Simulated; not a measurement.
System NaH (space group P-6m2, No. 187); source of the atomic positions: coordinates from a relaxation with DFT PBE, scalar-relativistic, plane waves, PAW; the starting structure was generated, so it need not be a known form of this composition.

```cif
data_structure
_symmetry_space_group_name_H-M 'P-6m2'
_symmetry_Int_Tables_number 187
_cell_length_a 3.3083
_cell_length_b 3.3083
_cell_length_c 3.0251
_cell_angle_alpha 90.000
_cell_angle_beta 90.000
_cell_angle_gamma 120.000
_cell_volume 28.67
loop_
_atom_site_label
_atom_site_type_symbol
_atom_site_symmetry_multiplicity
_atom_site_Wyckoff_symbol
_atom_site_fract_x
_atom_site_fract_y
_atom_site_fract_z
_atom_site_occupancy
Na1 Na 1 d 0.33333 0.66667 0.50000 1
H1 H 1 e 0.66667 0.33333 0.00000 1
```

Describe the stacking along c, with columns A (0, 0), B (1/3, 2/3), C (2/3, 1/3) of the hexagonal mesh.

H(C) – Na(B) (two layers in 3.03 Å).

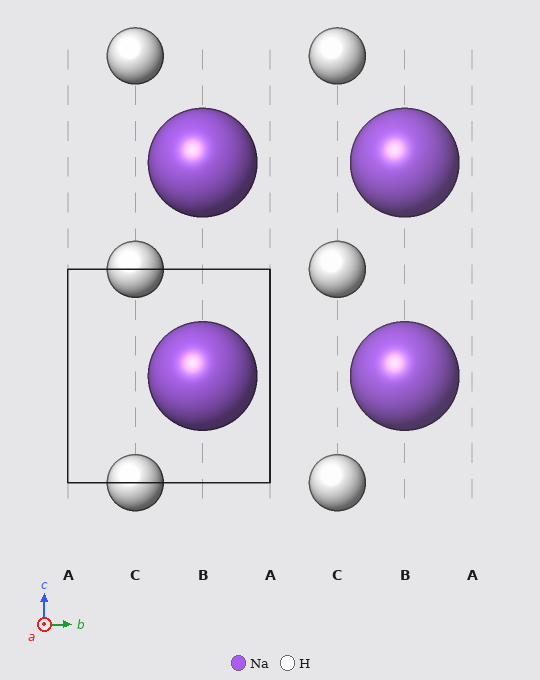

The picture looks along a close-packed row of the hexagonal mesh; c points upwards. The dashed lines mark the three columns A (0, 0), B (1/3, 2/3) and C (2/3, 1/3). The sequence starts with the first layer at or above the cell's origin.

Timing: the PBE cell relaxation behind this (2 atoms in its input) took 6.4 s on one thread of Arm Neoverse V1, with a peak memory of 0.3 GiB. Command: `dft run input.yaml --threads 1 --pin off --max-ram 2560MiB --backend cpu --events-out ev --progress --plain --runs-dir out`. The host was shared with other jobs. The program was a development build.
